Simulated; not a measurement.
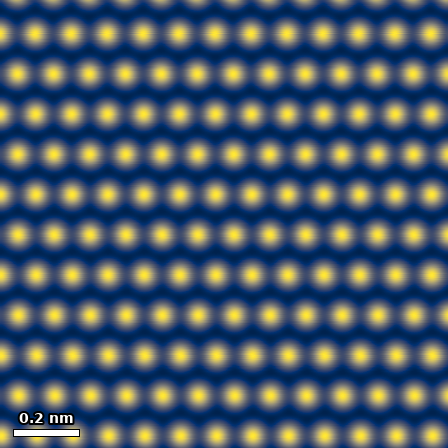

Z-contrast image of Ni (Fd-3m, No. 227). The image is simulated as a sum over atoms of Z^1.6, blurred by a 0.69 Å probe (no channelling). The probe carries 15 % of its weight in a tail 2.5 times as wide. A slight drift was added. Structure used: coordinates from a relaxation with the program, DFT, r2SCAN, plane waves (500 eV) with PAW, scalar-relativistic; the starting structure was generated, so it need not be a known form of this composition.

```xyz
8
Lattice="5.0262 0.0000 0.0000 0.0000 5.0262 0.0000 0.0000 0.0000 5.0262" Properties=species:S:1:pos:R:3 pbc="T T T"
Ni    3.7697    3.7697    3.7697
Ni    0.0000    2.5131    0.0000
Ni    3.7697    1.2566    1.2566
Ni    0.0000    0.0000    2.5131
Ni    1.2566    3.7697    1.2566
Ni    2.5131    2.5131    2.5131
Ni    1.2566    1.2566    3.7697
Ni    2.5131    0.0000    0.0000
```

Q: Which beam direction gives this image, [110], [111], [001] or [210]? (Directions equivalent by symmetry count as one.)

A: [210]. The projected cells are 3.08 × 3.08 Å, 109° for [110]; 2.05 × 2.05 Å, 120° for [111]; 1.78 × 1.78 Å, 90° for [001]; 1.12 × 1.38 Å, 114° for [210], and the image repeats as the [210] one does.

The r2SCAN relaxation behind this (2 atoms in its input) took 2.3 min of wall time on one thread of Intel Xeon Platinum 8259CL (Skylake/Cascade Lake). Command: `dft run input.yaml --threads 1 --pin off --max-ram 3584MiB --backend cpu --events-out ev --progress --plain --runs-dir out`. The host was shared, so the time is rough. The program was a development build.
